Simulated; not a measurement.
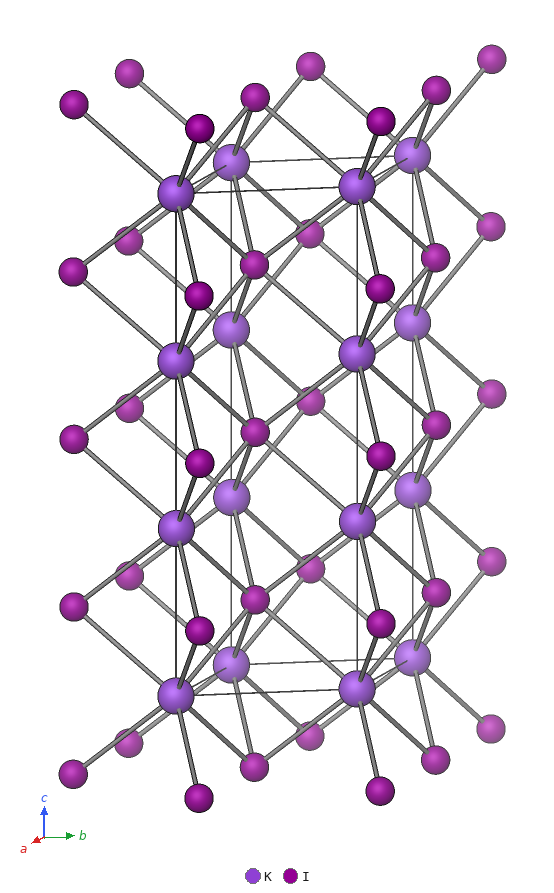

Ball-and-stick representation of a periodic structure, projected slightly off an axis. The wireframe shows the unit cell. Some atoms of the next cells are drawn as well. Cell: a = 4.83 Å, b = 4.83 Å, c = 13.27 Å, α = 90.00°, β = 90.00°, γ = 120.00°.

The structure is a generated cell, made by putting these elements into a known structure type (the compound may or may not exist in this form); no relaxation was done. It was the input of a calculation with the program.

> State composition, symmetry and coordination.

The stoichiometry is KI. Strictly the space group is P3_1 (No. 144, within 0.01 Å). It is a distorted form of a primitive hexagonal structure, space group P-6m2 (No. 187) within 0.25 Å: tungsten carbide (WC) type. The cell has 6 atoms, namely 3 K, 3 I. K is coordinated by six I in a trigonal prismatic arrangement at about 3.5 Å. Each I atom has six K in a trigonal prismatic arrangement at about 3.5 Å around it. The bonds build a three-dimensional framework.

Computational set-up: DFT, PAW plane waves, PBE, a basis cut at 420 eV, a 6×6×2 mesh of k-points, Fermi-Dirac smearing of 0.1 eV, no spin polarisation.

> What is the electronic character?

An insulator at this level, with a gap of 3.71 eV on the k-mesh.

> What does a Bader analysis give?

K +0.82 e; I -0.82 e.

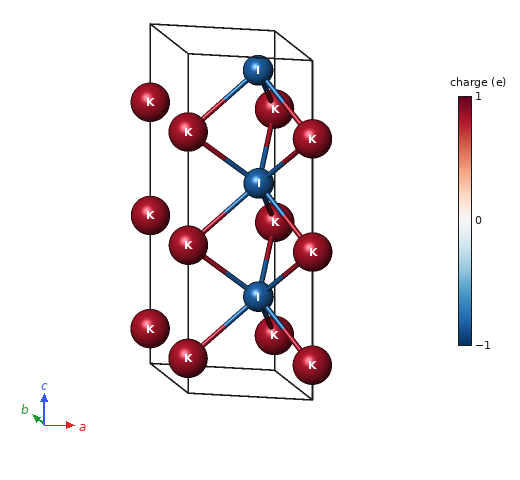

The atoms coloured by those charges. The run's cell of 6 atoms is drawn, so axes and origin can differ from the first picture.

> Is this the optimised geometry for these settings?

No. The largest force is 0.01 eV/Å. The pressure is 0.5 GPa, so the cell would expand.

The run behind this (6 atoms in its input) needed 48 s of wall time on one thread (processor not recorded). The program was a development build.
